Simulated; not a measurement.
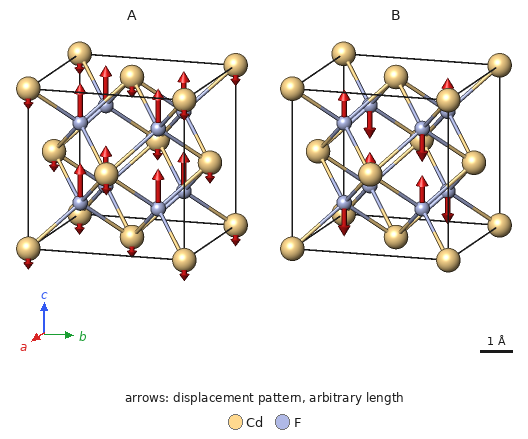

Modes of a crystal of CdF2 (a generated structure) at a fixed volume, space group Fm-3m (No. 225), at the zone centre (one member of each degenerate set). The red arrows are the displacements of the atoms (eigenvector over the root of the mass), of arbitrary overall length and sign. Style: ball-and-stick. Shown: the conventional cell (4 times the calculation's cell), slightly off an axis. Lengths and directions refer to the drawn axes.

Theory: DFT LDA, scalar-relativistic, plane waves, PAW.

Frequencies are those without the non-analytic (LO–TO) term.

> Give the symmetry species and the selection rules of each.

A is T₁u, infrared-active by symmetry (264 cm⁻¹). B is T₂g, Raman-active by symmetry (342 cm⁻¹). The crystal has a centre of inversion, so no mode is both.

Time and hardware: the LDA phonon run behind this needed 9.9 min of wall time on one thread of Intel Xeon at 2.5 GHz (Skylake/Cascade Lake), with a peak memory of 1.1 GiB. The host was shared, so the time is rough. The program was a development build.
